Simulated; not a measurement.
InRh: single-point calculation

InRh (Pm-3m, 2 atoms in the cell), set up with DFT, PBE, plane waves, PAW.

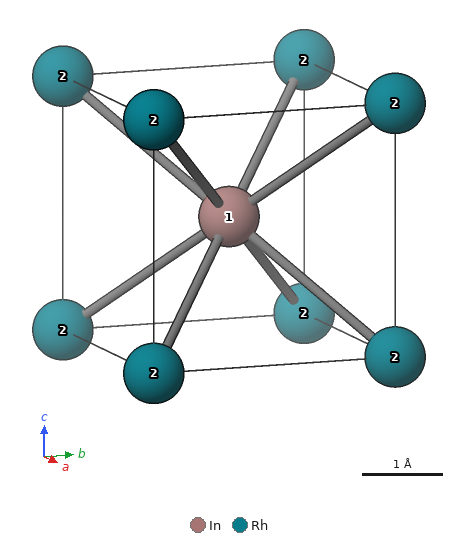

The structure (ball-and-stick view of the cell of the calculation, seen slightly off an axis; atoms are numbered from 1 in the order of the input). An atom can appear more than once, as a periodic image.

## Input
```yaml
crystal:
  lattice:
    - [3.2371941327, 0.0, 0.0]
    - [0.0, 3.2371941327, 0.0]
    - [0.0, 0.0, 3.2371941327]
  atoms:
    - { symbol: In, position: [0.5, 0.5, 0.5] }
    - { symbol: Rh, position: [0.0, 0.0, 0.0] }
kpoints:
  mp_grid: { grid: [13, 13, 13] }
scf:
  occupations: { method: fermi_dirac, width: 0.05 }
  max_iter: 75
hamiltonian:
  xc: pbe
  pseudopotentials: { kind: paw }
output:
  forces: true
  stress: true
  eigenvalues: true
  populations: true
accuracy: 2.5
```

Hardware: 1 thread of Arm Neoverse V1, 112 GiB of memory available, shared host.

Launch command:
```bash
dft run input.yaml --threads 1 --pin off --max-ram 2048MiB --backend cpu --events-out ev --progress --plain --runs-dir out
```

## What the program printed
```
Error: YAML parse error: error: line 22 column 1: unknown variant `2.5`, expected one of low, medium, high
  --> <input>:22:1
   |
20 |   eigenvalues: true
21 |   populations: true
22 | accuracy: 2.5
   | ^ unknown variant `2.5`, expected one of low, medium, high
```

## Outcome

| quantity | value |
| --- | --- |
| outcome | refused by the program |
| space group (tolerance 0.01 Å) | Pm-3m (221) |

## What went wrong

A setting was made wrong on purpose: a value of the wrong type (`accuracy`). The program refused the input: “YAML parse error: error: line 22 column 1: unknown variant `2.5`, expected one of low, medium, high --> <input>:22:1 | 20 | eigenvalues: true 21 | populations: true 22 | accuracy: 2.5 | ^ unknown variant `2.5`, expected one of low, medium, high”

Time and hardware: the run behind this (2 atoms in its input) lasted 0.03 s of wall time on one thread of Arm Neoverse V1. The machine was shared, so the time is rough. The program was a development build.
